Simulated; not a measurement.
**CdHgTe₂: density, localisation and related maps**

```yaml
crystal:
  lattice:
    - [4.64832, 0.00000, 0.00000]
    - [0.00000, 4.64832, 0.00000]
    - [0.00000, 0.00000, 6.54946]
  atoms:
    - { symbol: Cd, position: [0.00000, 0.00000, 0.00000] }
    - { symbol: Te, position: [0.00000, 0.50000, 0.24886] }
    - { symbol: Hg, position: [0.50000, 0.50000, 0.50000] }
    - { symbol: Te, position: [0.50000, 0.00000, 0.75114] }
```

Space group P-4m2; started from the ordered alloy on zincblende lattice prototype, which need not be the ambient phase.

The calculation used an electronic-structure code, DFT, PBE with spin-orbit coupling, plane waves, PAW.

Core electrons are frozen (PAW), and the valence fields are smoothed inside the atomic spheres.

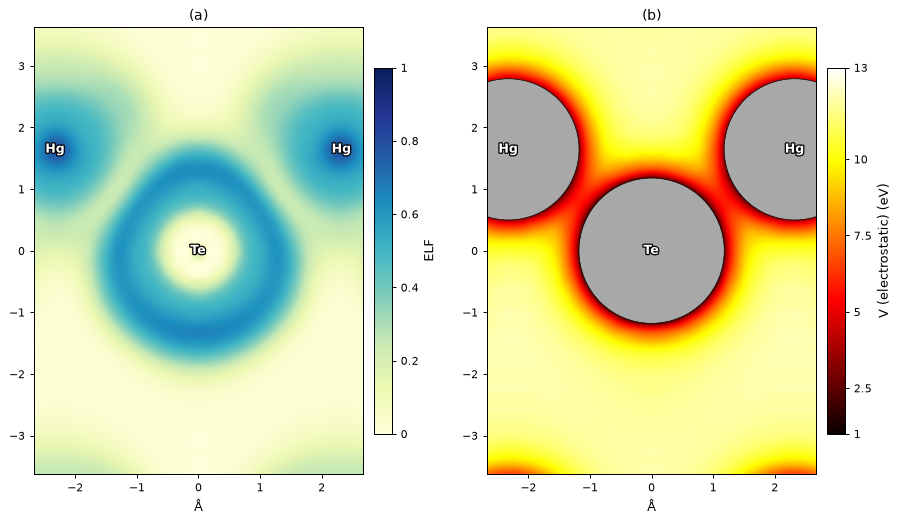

Figure 1. (a) electron localisation function; (b) electrostatic potential energy of an electron on the (010) plane of the conventional cell. Grey discs cover the atomic cores in the potential map.

**What do the fields say about this system?**

Atoms in the plane: Te and Hg. Hg–Te (2.85 Å): the ELF is about 0.40 at the midpoint and 0.25 at its lowest between the atoms. The features right at Hg lie inside the PAW spheres, where the map follows smoothed inner orbitals and isn't to be read closely. Outside the cores the potential energy rises away from the atoms and is highest about 2.7 Å from the nearest atoms; its zero is arbitrary.

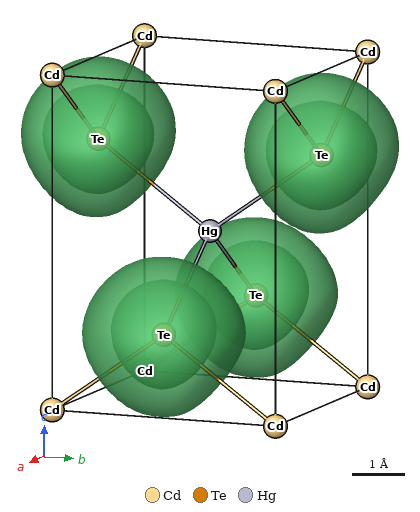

Figure 2. Isosurface of the electron localisation function at 0.55 (green), seen slightly off an axis. Core shells and regions of very low density are left out. Sticks mark near contacts.

**Identify the bonds, lone pairs and shells in this picture.**

The surface consists of two regions wrapped around Te (the valence shell of each), counted in one cell of 4 atoms. Regions shared between cells count once. Profiles from the grid: Cd–Te (2.84 Å): the ELF is about 0.50 at the midpoint.

Timing: the run behind this (4 atoms in its input) took 71 s of wall time on 2 threads of Intel Xeon Platinum 8259CL (Skylake/Cascade Lake). The command was `dft run input.yaml --threads 2 --pin off --max-ram 2211MiB --backend cpu --events-out ev --progress --plain --runs-dir out`. The host was shared with other jobs. The program was a development build.
